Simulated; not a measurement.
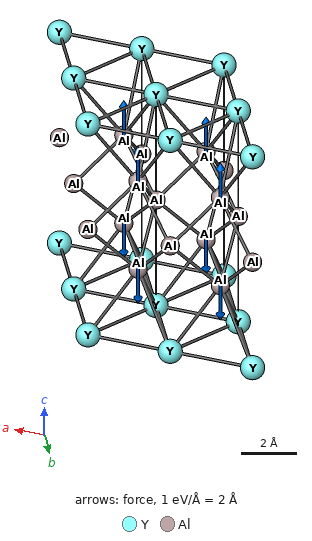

Starting geometry of crystalline YAl3 (a generated structure, set up in P-6m2) (coarse preliminary run) with the computed forces as blue arrows. The picture is a ball-and-stick view of the cell of the calculation, repeated 2 × 2 × 1 with one cell outlined, seen from a free direction.

These are results of an electronic-structure code, DFT PBE, scalar-relativistic, plane waves, PAW, not measurements. Set-up: plane-wave cutoff 420 eV; k-point mesh 6 × 6 × 2; occupations gaussian; smearing width 0.1 eV; no spin polarisation; cell and atoms relaxed; force threshold 0.04 eV/Å; at most 70 steps.

What follows when this structure is relaxed?

Answer. It isn't relaxed: the largest force vector, on Al atoms, is 0.76 eV/Å. The atoms end up moving mostly along the starting forces (cosine between the two patterns 1.00). Over 4 accepted moves (6 points after the start) the energy falls by 0.194 eV per cell of the calculation. The largest force component goes from 0.76 to 0.0018 eV/Å. Pressure: 1.67 GPa at the start and 0.03 GPa at the end. The line search rejected the trial step at point 4 of the run, counted from 0. At 1 point the geometry stayed and the basis and grid were re-selected for the new cell (energy shift of 3.3 meV per cell of the calculation at most each time). The largest moves relative to the cell, 0.067 Å, are those of Al atoms. Y stays in place. The drawn cell changes as follows: a = b 3.241 → 3.451 Å (+6.5 %), c 9.152 → 8.506 Å (−7.1 %); the volume changes by +5.4 %. Among the contacts that change: Y–Y 3.241 → 3.451 Å, Al–Y 3.254 → 3.124 Å, Al–Al 2.677 → 2.716 Å. Among the angles between lasting bonds that change: Y–Al–Al 100.5° → 93.2°, Y–Al–Y 59.7° → 67.0°, Al–Al–Al 91.3° → 85.6°. The space group stays P-6m2 (No. 187).

Time and hardware: the PBE cell relaxation behind this (4 atoms in its input) took 24 s on one thread of Arm Neoverse N1, with a peak memory of 0.33 GiB. The command was `dft run input.yaml --threads 1 --pin off --max-ram 2560MiB --backend cpu --events-out ev --progress --plain --runs-dir out`. The host was shared, and the program was a development build.
